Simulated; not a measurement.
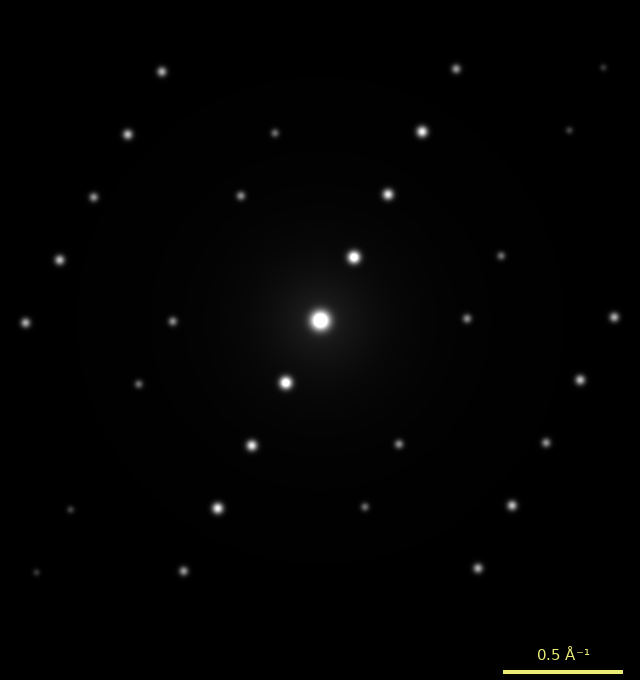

Simulated selected-area electron diffraction pattern (200 kV, kinematic approximation, thin crystal, B = 0.3 Å² for all atoms).

> Describe the geometry of this pattern.

The spots form a rectangular net whose two shortest vectors correspond to d = 3.32 Å and 1.84 Å, 90.0° apart.

> What is the point symmetry of the pattern, intensities included?

2mm. A zero-layer kinematic pattern is always centrosymmetric (Friedel's law).

> What was simulated?

This cannot be fixed from one zone alone; the pattern is [102] of YbS, space group P6_3/mmc (No. 194), a = 3.83 Å, c = 6.68 Å (hexagonal axes). The net vectors are 0 -1 0 and -2 1 1 (itself extinct). Structure: coordinates from a relaxation with the program, DFT PBEsol, scalar-relativistic, plane waves, PAW; the starting structure was generated, so it need not be a known form of this composition.

The PBEsol cell relaxation behind this (4 atoms in its input) needed 13 s of wall time on 4 threads (processor not recorded). The program was a development build.
